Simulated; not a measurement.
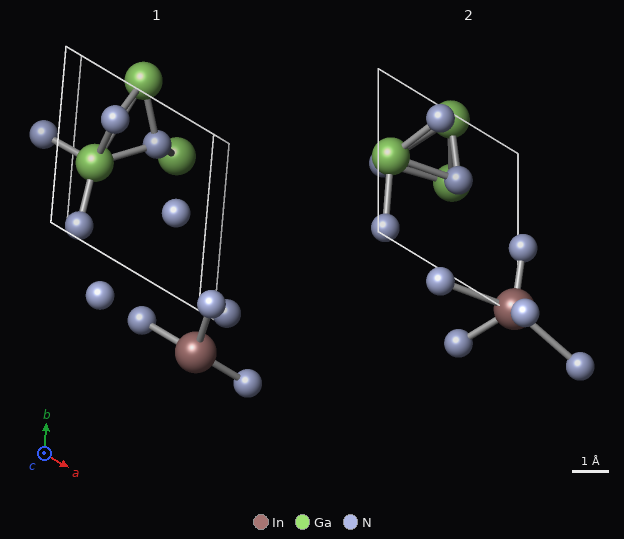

Two geometries of solid InGa3N4 (built on the NbTl3S4-217 type type), drawn at one scale. One is the start of a relaxation, the other its converged end. A ball-and-stick model of the cell of the calculation, seen along the c axis.

Theory: DFT, PBEsol, plane waves, PAW. Settings: plane-wave cutoff 420 eV; k-point mesh 4 × 4 × 4; occupations fermi dirac; smearing width 0.05 eV; no spin polarisation; cell and atoms relaxed; force threshold 0.01 eV/Å; at most 120 steps.

Which geometry has the lower energy?

Answer. Structure 1 is the relaxed one. Case: shaken. After 22 accepted moves (25 points after the start) the energy has fallen by 1442 meV per atom. The largest force component goes from 7.8 to 0.00051 eV/Å. The pressure goes from 23.77 to 0.00 GPa. At 3 points the geometry stayed and the basis and grid were re-selected for the new cell (energy shift of 40.1 meV per atom at most each time). The largest move relative to the cell is that of the In atom, 1.41 Å roughly along [0 −3 −1]. Largest moves by element: In 1.41 Å, N 1.33 Å, Ga 1.30 Å. The volume changes by +27.3 %, with a 4.871 → 5.336 Å (+9.6 %), b 4.863 → 5.203 Å (+7.0 %), c 4.798 → 5.353 Å (+11.6 %), α 109.4° → 104.7°, β 109.1° → 120.4°, γ 110.8° → 104.6°. Among the contacts that change: In–N 1.799 → 3.961 Å, Ga–N 2.234 → 4.129 Å, Ga–N 2.262 → 4.131 Å, In–N 2.650 → 3.917 Å. New near contacts form, among them: Ga–N (2.79 → 2.01 Å), In–N (3.09 → 2.20 Å). Near contacts open, among them: Ga–N (2.23 → 4.13 Å), In–N (1.80 → 3.96 Å), In–N (2.49 → 3.31 Å). Among the angles between lasting bonds that change: Ga–N–Ga 69.8° → 127.9°, N–Ga–N 74.5° → 120.9°, N–Ga–N 81.5° → 123.7°. The space group (tolerance 0.01 Å) goes from P1 (No. 1) to Cm (No. 8).

Time and hardware: the PBEsol relaxation behind this (8 atoms in its input) took 90 s on 4 threads of Arm Neoverse V2, with a peak memory of 0.49 GiB. Command: `dft run input.yaml --threads 4 --pin off --max-ram 4608MiB --backend cpu --events-out ev --progress --plain --runs-dir out`. The host was shared, and the program was a development build.
